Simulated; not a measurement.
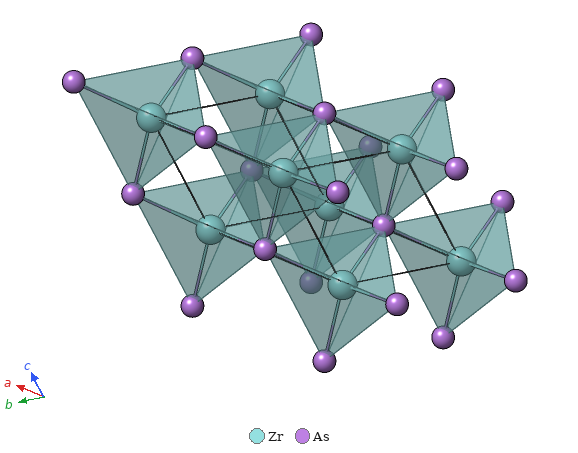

A polyhedral rendering, viewed from a general direction. The frame is the simulation cell; atoms at its boundary are shown with their periodic copies. Some neighbours outside the box are added.

Input file:
```yaml
crystal:
  lattice:
    - [0.0, 3.0236320981, 3.0236320981]
    - [3.0236320981, 0.0, 3.0236320981]
    - [3.0236320981, 3.0236320981, 0.0]
  atoms:
    - { symbol: Zr, position: [0.0, 0.0, 0.0] }
    - { symbol: As, position: [0.25, 0.25, 0.25] }
basis:
  ecutwfc: 500
  ecutrho_ratio: 4
kpoints:
  mp_grid: { grid: [10, 10, 10] }
hamiltonian:
  xc: r2scan
scf:
  occupations: { method: gaussian, width: 0.05 }
output:
  forces: true
  stress: true
  eigenvalues: true
```
Run as:
```sh
dft run input.yaml --threads 2 --pin off --max-ram 2662MiB --backend cpu --events-out ev --progress --plain --runs-dir out
```

Electronic-structure method: unnamed code, DFT r2SCAN, scalar-relativistic, plane waves, PAW. Parameters: a cutoff energy of 500 eV, k-points on a 10×10×10 grid, Gaussian smearing of 0.05 eV, no spin polarisation.

Classify it as metallic or gapped, with the value.

Answer. No gap: in this calculation bands cross the Fermi level.

What is the pressure at this volume?

Answer. The computed pressure is -0.4 GPa (stretched: it would shrink).

Origin of the cell: a structure type filled with these elements by a generator (whether the compound takes this form wasn't checked). The cell was then set to another volume. It was run through an electronic-structure code as a DFT input.

Run time: the r2SCAN single point behind this (2 atoms in its input) took 6.6 s (wall time) on 2 threads of Arm Neoverse V2, with a peak memory of 0.51 GiB. The host was shared, and the program was a development build.
